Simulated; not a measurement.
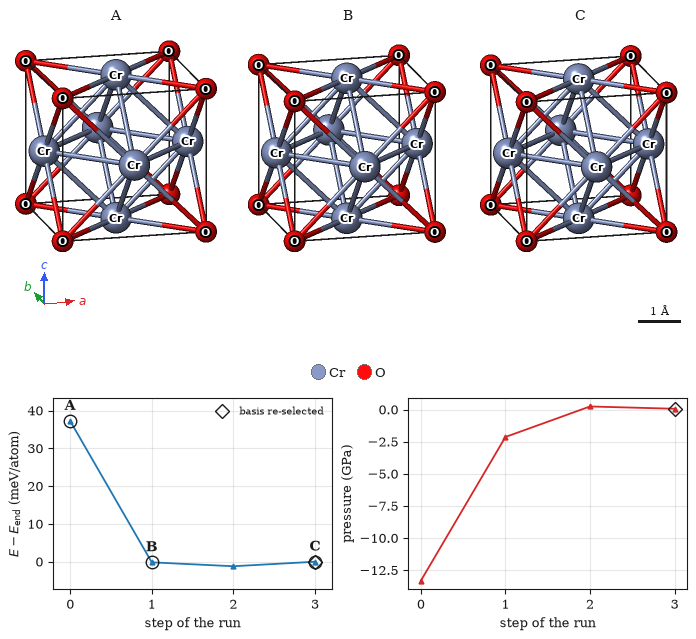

Frames of a relaxation of a crystal of Cr3O (built on the Cu3Au (L1_2)_221 type) (coarse preliminary run), marked on the history of the run. Style: ball-and-stick. Shown: the cell of the calculation, slightly off an axis.

Case: Cu3Au (L1_2) type (Pm-3m, No. 221).

The calculation used DFT PBE, scalar-relativistic, plane waves, PAW. (plane-wave cutoff 420 eV; k-point mesh 6 × 6 × 6; occupations gaussian; smearing width 0.1 eV; no spin polarisation; cell and atoms relaxed; force threshold 0.04 eV/Å; at most 70 steps)

### Describe the path.

No atom moves by more than 0.005 Å relative to the cell. The volume changes by −7.3 %, with a = b = c 3.594 → 3.505 Å (−2.5 %). Some distances before and after: Cr–O 2.541 → 2.478 Å, Cr–Cr 2.541 → 2.478 Å. The space group stays Pm-3m (No. 221). After 2 accepted moves (3 points after the start) the energy has fallen by 37.3 meV per atom. All forces vanish by symmetry, so only the cell relaxes. Pressure: −13.32 GPa at the start and 0.07 GPa at the end. The SCF was repeated once at an unchanged geometry on a basis and grid sized afresh for the cell, which shifted the energy by 1.2 meV per atom at most. The run took 7.7 s on 1 thread of Arm Neoverse V1, on a shared host, peak memory 0.32 GiB. Energy changes below include the shifts from bases selected anew. From step 0 to 1: volume −6.2 %, energy −37.4 meV per atom. From step 1 to 3: volume −1.2 %, energy +0.2 meV per atom.
